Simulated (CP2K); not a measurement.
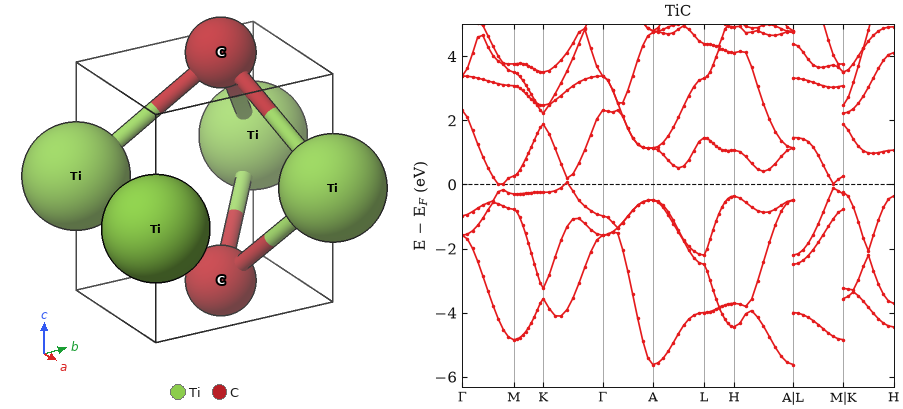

Band structure of TiC, space group P-6m2 (No. 187), 2 atoms in the cell (a = 3.042 Å, c = 2.698 Å (hexagonal axes)), beside the structure. CP2K; LDA, GTH_POTENTIALS Ti GTH-PADE-q12, C GTH-PADE-q4; TZVP-MOLOPT-PBE-GTH basis, no spin polarisation, no spin-orbit coupling, 10×10×10 k mesh, Fermi-Dirac smearing of 0.05 eV. Energies are counted from the Fermi level.

A metal: bands cross the Fermi level along this path. At K the nearest levels lie 0.25 eV below and 1.88 eV above the Fermi level.

The basis of atomic orbitals isn't converged, which shifts gaps and empty levels. The bands overlap only a little at an even electron count, and semilocal functionals can close small gaps, so the real material need not be a metal. The cell is at −11 GPa in this functional. The usual form of TiC is rocksalt. Bands are joined in order of energy, so crossings between the computed points show as kinks or gaps.

The LDA band structure behind this (2 atoms in its input) needed 83 s on one thread of AMD EPYC 9R45 (Zen 5). The command was `OMP_NUM_THREADS=1 cp2k.psmp -i tic_bands.inp -o tic_bands.out`. The host was shared, so the time is rough.
